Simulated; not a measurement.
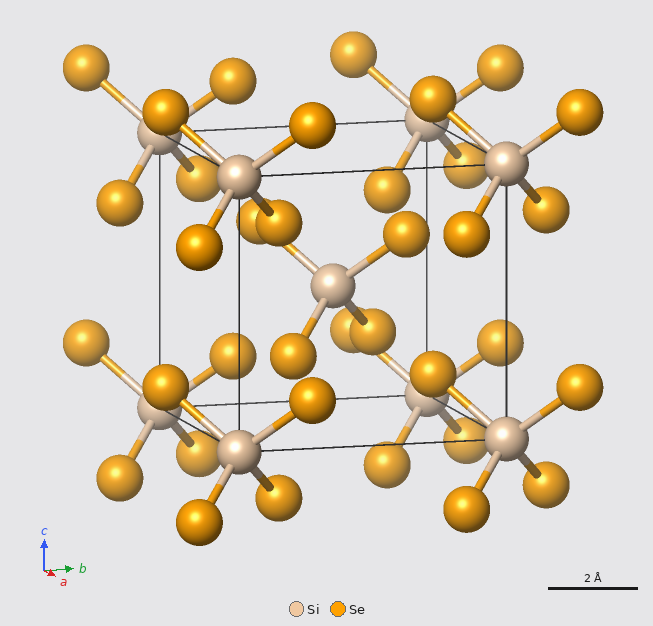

Crystal structure, ball-and-stick style, seen slightly off an axis. One conventional unit cell is outlined, and atoms on its boundary appear in each equivalent place. Finite groups of bonded atoms are drawn whole. Cell: a = 6.32 Å, b = 6.32 Å, c = 6.32 Å, α = 90.00°, β = 90.00°, γ = 90.00°.

Provenance: a structure type filled with these elements by a generator (whether the compound takes this form wasn't checked). Earlier steps of the study, as a rule a relaxation of our own, may have changed the cell and positions, so they can lie some per cent off the listed ones. It was run through an electronic-structure code as a DFT input.

Question: Summary of the structure:

Answer: The material is SiSe₄. Space group I-43m (No. 217), lattice body-centred cubic. The cell comprises 2 formula units: 2 Si, 8 Se. The coordination shell of Si holds four Se in a tetrahedral arrangement at about 2.3 Å. The neighbours of Se is one Si at about 2.3 Å. The bonds build separate SiSe4 groups.

All computed values are from DFT PBE, scalar-relativistic, plane waves, PAW. Settings: a kinetic-energy cutoff of 420 eV, k-points about 0.18 Å⁻¹ apart, Gaussian smearing of 0.1 eV, no spin polarisation.

Question: Is the electronic structure metallic or gapped?

Answer: No gap: in this calculation bands cross the Fermi level.

Question: How are the electrons shared out in a Bader analysis?

Answer: Si +1.71 e; Se -0.43 e.

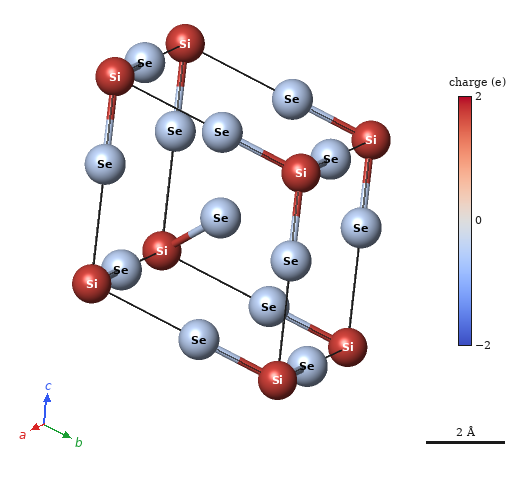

The atoms coloured by those charges. The run's cell of 5 atoms is drawn, so axes and origin can differ from the first picture.

Question: Does the calculation find this structure at rest?

Answer: Yes. The largest force is 0.01 eV/Å. The pressure is 0.0 GPa, close to zero.

Run time: the PBE single point behind this (5 atoms in its input) took 1.7 min on one thread of Intel Xeon at 2.7 GHz, with a peak memory of 0.57 GiB. The command was `dft run input.yaml --threads 1 --pin off --max-ram 2560MiB --backend cpu --events-out ev --progress --plain --runs-dir out`. The host was shared, so the time is rough. The program was a development build.
